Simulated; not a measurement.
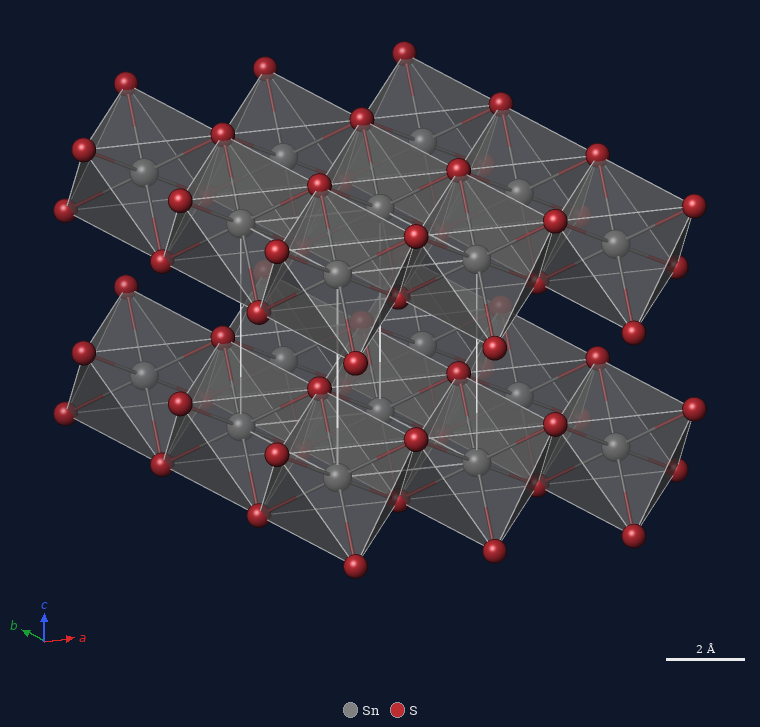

*The structure as given in the input (polyhedral view of the cell of the calculation, repeated 2 × 2 × 1, seen at an oblique angle; polyhedra are completed across the faces of the cell). An atom can appear more than once, as a periodic image.*

# SnS2: single-point calculation

The run: single-point calculation of SnS2 (P-3m1, 3 atoms in the cell). Method and program: DFT, PBE, plane waves, PAW, no spin polarisation.

The structure was built on a prototype by a generator. The geometry comes from this level: r2scan-rvv10. It belongs to a series of runs on one base structure; here: scf.occupations = methfessel_paxton 0.5. Figures and captions count atoms from 1; the log counts them from 0 in places.

**Log**
```
scf.n_extra_bands = 4 over 13 filled bands (N_el = 26.0): the run solves 17 bands
Engine: dft, aarch64-unknown-linux-gnu
Pseudopotentials: kind: paw
Pseudopotential: Sn, paw, valence charge 14, recommended cutoff 420 eV (normal), Sn.paw
Pseudopotential: S, paw, valence charge 6, recommended cutoff 420 eV (normal), S.paw
Functional definition: PBE
  parameter kappa = 0.804
  parameter beta = 0.06672455060314922
  exchange = pbe_x(kappa = kappa, mu = beta*pi^2/3)
  correlation = pbe_c(beta = beta)
Crystal: 3 atoms, lattice volume = 69.191 Å³
Basis set: ecut = 420 eV, 1327 PW (Γ), exchange–correlation on 50×50×80 points (8 copies of the dense FFT grid, shifted against one another)
Bands: 17, of which v1, the nominal top of the filled ones, is band 13 counted from 1 (12 counted from 0)
Symmetry: 12 space group operations
Space group: P-3m1 (ITA 164), of the structure as read, at distance tolerance 4.1e-5 Å
k-points: 24 of 144
Non-local potential: Sn, projectors of the file, l = 0: 2, l = 1: 2, l = 2: 2, l = 3: 2
Non-local potential: S, projectors of the file, l = 0: 2, l = 1: 2, l = 2: 2
PAW form: soft (Blöchl's): semilocal exchange-correlation on the pseudo side does not see the compensation charge
PAW one-centre angular grid: Sn, 590 points (default); XC on 64 Gauss nodes
PAW one-centre angular grid: S, 110 points (default); XC on 64 Gauss nodes
Initial density: superposition of atomic densities (neutral atoms: chi_scale 0, normalization atom), corrected by the library's trained network
Initial wavefunctions: pseudopotential atomic-orbital guess
Functional: x = pbe(κ = 0.804, μ = 0.2195149727645171), c = pbe(β = 0.06672455060314922)
SCF iter   1: F=—  HF=-7829.422928 eV  |F-HF|=—  |Δ(HF+E_count)|=         —  Δρ=1.14e-3  dr2=4.69e-4  ethr=1.77e-3  ⟨swp⟩=5.1  Hψ=2132  notcnv=0
preconditioner: auto → Resta (q_TF=auto, 2.318 Å⁻¹)  ε∞=3.0  [insulator: Δε(μ)=1.499 eV  Ē_g=16.079 eV  σ=0.500 eV  W_gap=1.05  n_scr=22 (ndim 8)  ℏωp=22.8 eV  f_vac=0.027  D(μ)=-0.07/eV (n_scr^D=0)  ε∞_Penn≈3.0]
SCF iter   2: F=—  HF=-7829.422260 eV  |F-HF|=—  |Δ(HF+E_count)|=   6.67e-4  S|Δr|=    0.00e0  Δρ=6.20e-4  dr2=2.35e-4  ethr=1.80e-6  ⟨swp⟩=2.0  Hψ=921  notcnv=0
SCF iter   3: F=—  HF=-7829.422437 eV  |F-HF|=—  |Δ(HF+E_count)|=   1.76e-4  S|Δr|=    0.00e0  Δρ=3.73e-4  dr2=8.35e-5  ethr=9.05e-7  ⟨swp⟩=2.0  Hψ=721  notcnv=0
SCF iter   4: F=—  HF=-7829.422438 eV  |F-HF|=—  |Δ(HF+E_count)|=   8.65e-7  S|Δr|=    0.00e0  Δρ=1.53e-4  dr2=1.34e-5  ethr=3.21e-7  ⟨swp⟩=2.8  Hψ=641  notcnv=0
SCF iter   5: F=—  HF=-7829.422433 eV  |F-HF|=—  |Δ(HF+E_count)|=   5.04e-6  S|Δr|=    0.00e0  Δρ=1.55e-5  dr2=2.32e-7  ethr=5.14e-8  ⟨swp⟩=2.0  Hψ=720  notcnv=0
SCF iter   6: F=-7829.422433 eV  HF=-7829.422433 eV  |F-HF|=4.29e-8  |Δ(HF+E_count)|=   1.13e-8  S|Δr|=    0.00e0  Δρ=8.63e-6  dr2=4.27e-8  ethr=3.85e-10  ⟨swp⟩=5.4  Hψ=1852  notcnv=0
SCF 1 converged in 6 iterations: F = -7829.422433 eV  dr2 = 4.27e-8
  greatest PAW one-centre occupation: 0.993 electrons in one spin orbital (limit 2), on the Sn atom at site 0 (counted from 0), in its partial waves of l = 2
SCF converged after 6 iterations
Stability not checked: this state was not tested for a lower state beside it, because cold or Methfessel-Paxton smearing, or corrected tetrahedra, fill the levels in a way that the test cannot read (fill_not_monotonic; see scf.lower_state_search)
Free energy (F): -7829.422433 eV
Harris-Foulkes:  -7829.422433 eV  (|F-HF|=4.29e-8)
Internal energy: -7829.437834 eV  (E = F + TS)
E sigma→0 (E₀):  -7829.426283 eV
Entropy (-TS):   0.015401 eV (5.134 meV/atom)
Fermi energy:    7.112889 eV
Step filling:    the computed levels leave a gap of 1.4944 eV = 3.0 smearing widths at the electron count; against every level under it full and every level over it empty, smearing changes F+E_penalty+E_count by +2.439 meV and its σ→0 estimate by -1.411 meV
--- Per-component energies (eV) ---
  E_band       = -125.016077
  E_kinetic    = 401.132406
  E_local      = -1635.030962  (includes V_loc(G=0)·N_el)
  E_nonlocal   = 27.070363
  E_hartree    = 863.008414
  E_xc         = -574.903336
  E_vxc        = -269.022368  (∫ρ·V_xc dr)
  E_paw        = -5343.412154  (= ΣΔE_a)
  E_vpaw       = -375.186616  (= ΣTr[D̂ρ^β])
  E_aug_tail   = 0.000002  (compensation charges beyond the density's cutoff)
  E_ewald      = -1567.302568
  E_smearing   = 0.015401  (= −TS)
  E_closure    = -0.000000  (closes the sum)
  Σ components = -7829.422433   (vs F -7829.422433, Δ=0.00e0)
--- Forces (eV/Å), atoms counted from 1 ---
  atom   1  Sn    -0.00000000     0.00000000     0.00000000
  atom   2  S      0.00000000    -0.00000000     0.20810902
  atom   3  S      0.00000000     0.00000000    -0.20810902
  max |Σ_I F_I| component: 3.94e-31 eV/Å
--- Stress (GPa, compression-positive) ---
        3.072970       0.000000       0.000000
        0.000000       3.072970      -0.000000
        0.000000      -0.000000       3.104691
  P = ⅓ Tr σ = 3.0835 GPa (30.835 kbar)
--- Band table (eV; the first three rows and the last of 24) ---
  k-point 0: bands = ["-14.6714", "-14.6714", "-14.6301", "-14.6033", "-14.6033", "-7.4850", "-5.4612", "0.7548", "5.6102", "5.6102", "5.9056", "5.9056", "6.2373", "8.1798", "9.8938", "11.6537", "11.6537"]
  k-point 1: bands = ["-14.6714", "-14.6714", "-14.6300", "-14.6033", "-14.6033", "-7.4182", "-5.6142", "1.1680", "5.3121", "5.5694", "5.5694", "5.9673", "5.9673", "8.8230", "9.9295", "11.5398", "11.5398"]
  k-point 2: bands = ["-14.6714", "-14.6714", "-14.6299", "-14.6033", "-14.6033", "-7.3415", "-5.7719", "1.7047", "4.4714", "5.5385", "5.5385", "6.0194", "6.0194", "9.2613", "9.9594", "11.4321", "11.4321"]
  k-point 23: bands = ["-14.6944", "-14.6944", "-14.6026", "-14.6026", "-14.5794", "-5.0234", "-5.0234", "-0.8223", "2.2739", "2.2739", "2.7599", "5.9025", "5.9025", "9.2870", "11.7128", "11.7128", "13.3968"]
```

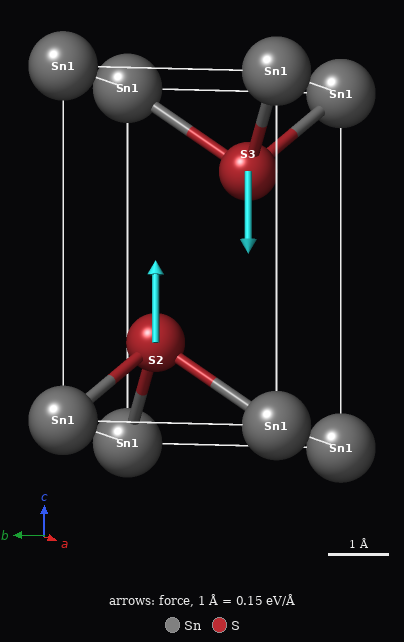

*Forces on the atoms as teal arrows (ball-and-stick view of the cell of the calculation, seen at an oblique angle; atoms are numbered from 1 in the order of the input).*

The largest act on S2, S3 (0.21 eV/Å). The geometry is not a stationary point of this energy.

This output came from the following input.

**The input**
```yaml
crystal:
  lattice:
    - [3.66075481, 0.0, 0.0]
    - [-1.830377405, 3.1703066624, 0.0]
    - [0.0, 0.0, 5.9617808746]
  atoms:
    - { symbol: Sn, position: [0.0, 0.0, 0.0] }
    - { symbol: S, position: [0.3333333333, 0.6666666667, 0.2455905346] }
    - { symbol: S, position: [0.6666666667, 0.3333333333, 0.7544094654] }
kpoints:
  mp_grid: { grid: [6, 6, 4] }
hamiltonian:
  xc: pbe
scf:
  occupations: { method: methfessel_paxton, width: 0.5 }
  n_extra_bands: 4
output:
  forces: true
  stress: true
  eigenvalues: true
```

Launched with:
```bash
dft run input.yaml --threads 4 --pin off --max-ram 3686MiB --backend cpu --events-out ev --progress --plain --runs-dir out
```

**Results in brief**

| quantity | value |
| --- | --- |
| outcome | converged |
| space group (tolerance 0.01 Å) | P-3m1 (164) |
| electrons treated | 26 |
| free energy | −7829.4224 eV |
| Fermi energy | 7.113 eV |
| band gap | 1.49 eV |
| pressure | 3.08 GPa |
| largest force (length of the vector) | 0.208 eV/Å |
| hardware | 4 threads of Arm Neoverse N1, 112 GiB of memory available, shared host |
| wall time | 0.92 s (CPU time 2.9 s) |
| peak memory | 0.34 GiB |

Settings chosen away from the usual ones: scf.occupations = methfessel_paxton 0.5.
